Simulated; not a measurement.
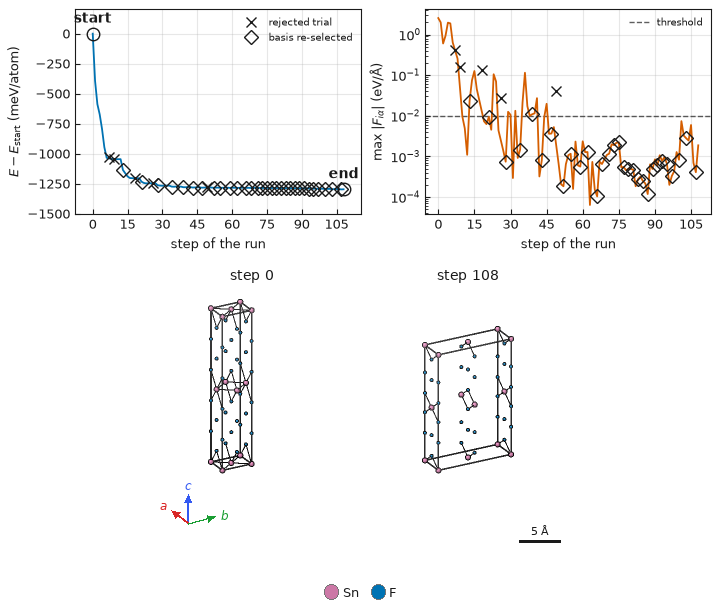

First and last geometry of a relaxation of solid SnF₄ (built on the CrFe4-69 type type), with the history of the run. A ball-and-stick model of the conventional cell (4 times the calculation's cell), seen from a free direction. Lengths and directions refer to the drawn axes.

Level of theory: DFT, PBEsol, plane waves, PAW.

Input
```yaml
crystal:
  lattice:
    - [0.0, 2.079284, 10.46929336]
    - [1.48406281, 0.0, 10.46929336]
    - [1.48406281, 2.079284, 0.0]
  atoms:
    - { symbol: Sn, position: [0.0, 0.0, 0.0] }
    - { symbol: F, position: [0.400364, 0.400364, 0.599636] }
    - { symbol: F, position: [0.800236, 0.800236, 0.199764] }
    - { symbol: F, position: [0.199764, 0.199764, 0.800236] }
    - { symbol: F, position: [0.599636, 0.599636, 0.400364] }
kpoints:
  mp_grid: { grid: [8, 8, 8] }
hamiltonian:
  xc: pbesol
scf:
  occupations: { method: fermi_dirac, width: 0.03 }
relax:
  f_tol: 0.01
  cell: {}
  max_steps: 120
```

Command:
```bash
dft run input.yaml --threads 2 --pin off --max-ram 2211MiB --backend cpu --events-out ev --progress --plain --runs-dir out
```

Q: What do the curves and the structures tell?

A: The run was cut off at its time limit before the relaxation converged, so the last structure is only a point on the way. After 73 accepted moves (108 points after the start) the energy has fallen by 1296 meV per atom. The largest force component goes from 2.5 to 0.0019 eV/Å. The pressure goes from 5.65 to 0.11 GPa. The line search rejected the trial steps at points 7, 9, 18, 26, 49 of the run, counted from 0. The SCF was repeated 30 times at an unchanged geometry on a basis and grid sized afresh for the cell, which shifted the energy by 89.6 meV per atom at most. The largest moves relative to the cell, 0.61 Å, are those of F3 and F4. F3 goes along −c. Sn stays in place. Cell: a 2.968 → 3.492 Å (+17.7 %), b 4.159 → 10.319 Å (+148.1 %), c 20.939 → 15.741 Å (−24.8 %). Volume +119.5 %. Some distances before and after: Sn1–Sn1 2.555 → 5.447 Å, Sn1–F2 2.560 → 2.181 Å. Near contacts open: Sn1–Sn1 (2.55 → 5.45 Å). The space group stays Fmmm (No. 69). The run took 9.2 min on 2 threads of Arm Neoverse V2 (shared host), peak memory 0.6 GiB.

```
step  E − E(0), meV/atom  largest force component, eV/Å  pressure, GPa  volume, Å³/atom                      note
   0                0.00                         2.5430           5.65           12.922                          
   1             -392.07                         1.9938           2.49           13.296                          
   2             -586.87                         0.6032           8.09           13.288                          
   3             -672.21                         0.9344           1.09           14.004                          
   4             -793.05                         1.9637          -0.42           14.042                          
   5             -945.32                         1.8820          -3.12           14.115                          
   6            -1034.01                         0.6378          -1.21           13.980                          
   7            -1024.21                         0.4252           1.68           13.888                  rejected
   8            -1042.81                         0.2545           0.05           13.861                          
   9            -1042.55                         0.1637           0.47           13.782                  rejected
  10            -1045.22                         0.0096           0.36           13.799                          
  15            -1188.95                         0.1267           2.15           14.819                          
  20            -1204.37                         0.0063          -0.02           15.027                          
  25            -1245.62                         0.0044          -0.06           16.306                          
  31            -1265.47                         0.0003          -0.01           17.097                          
  36            -1272.58                         0.1150           0.07           17.758                          
  41            -1276.83                         0.0273          -0.19           18.325                          
  46            -1279.61                         0.0036           0.00           18.701                          
  51            -1281.02                         0.0002           0.00           19.100                          
  56            -1283.25                         0.0002           0.04           19.606                          
  62            -1284.35                         0.0013           0.05           20.089  same geometry, new basis
  67            -1283.67                         0.0007           0.01           20.629                          
  72            -1284.43                         0.0020           0.01           21.023                          
  77            -1285.61                         0.0005           0.09           21.484  same geometry, new basis
  82            -1285.20                         0.0002           0.00           22.341                          
  87            -1287.56                         0.0001           0.13           23.076  same geometry, new basis
  93            -1290.05                         0.0008           0.17           24.514  same geometry, new basis
  98            -1291.30                         0.0004           0.02           26.229                          
 103            -1295.40                         0.0028           0.19           27.051  same geometry, new basis
 108            -1295.95                         0.0019           0.11           28.364
```

Limits of the set-up: without a dispersion correction the spacing of layers or molecules that only dispersion holds together is unreliable.
